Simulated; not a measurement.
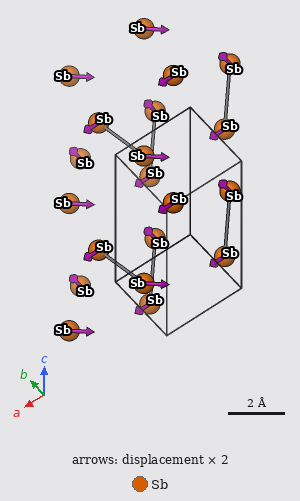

This is a relaxation of crystalline Sb (built on the trigonal selenium_152 type) (coarse preliminary run). The starting structure is drawn; purple arrows show the displacements (the part carried along by the change of the cell is left out), 2 times their true length.

The picture is a ball-and-stick view of the cell of the calculation, repeated 2 × 1 × 2 with one cell outlined, seen from a free direction.

Case: trigonal selenium type (P3_121, No. 152).

These are results of DFT r2SCAN, scalar-relativistic, plane waves, PAW, not measurements. (plane-wave cutoff 500 eV; k-point mesh 6 × 6 × 4; occupations gaussian; smearing width 0.1 eV; no spin polarisation; cell and atoms relaxed; force threshold 0.04 eV/Å; at most 70 steps)

Describe the change and its energy.

The largest moves relative to the cell, 0.47 Å, are those of Sb atoms. The volume changes by −3.2 %, with a = b 4.533 → 4.355 Å (−3.9 %), c 5.143 → 5.396 Å (+4.9 %). Among the contacts that change: Sb–Sb 2.464 → 3.090 Å, Sb–Sb 3.567 → 3.092 Å. Among the angles between lasting bonds that change: Sb–Sb–Sb 103.1° → 90.5°. The space group (tolerance 0.01 Å) goes from P3_121 (No. 152) to R-3m (No. 166). After 4 accepted moves (5 points after the start) the energy has fallen by 3.041 eV per cell of the calculation. The largest force component goes from 5.3 to 0.0045 eV/Å. Pressure: 18.09 GPa at the start and −0.21 GPa at the end. At 1 point the geometry stayed and the basis and grid were re-selected for the new cell (energy shift of less than 0.05 meV per cell of the calculation at most each time).

The r2SCAN cell relaxation behind this (3 atoms in its input) took 69 s of wall time on one thread (processor not recorded). The program was a development build.
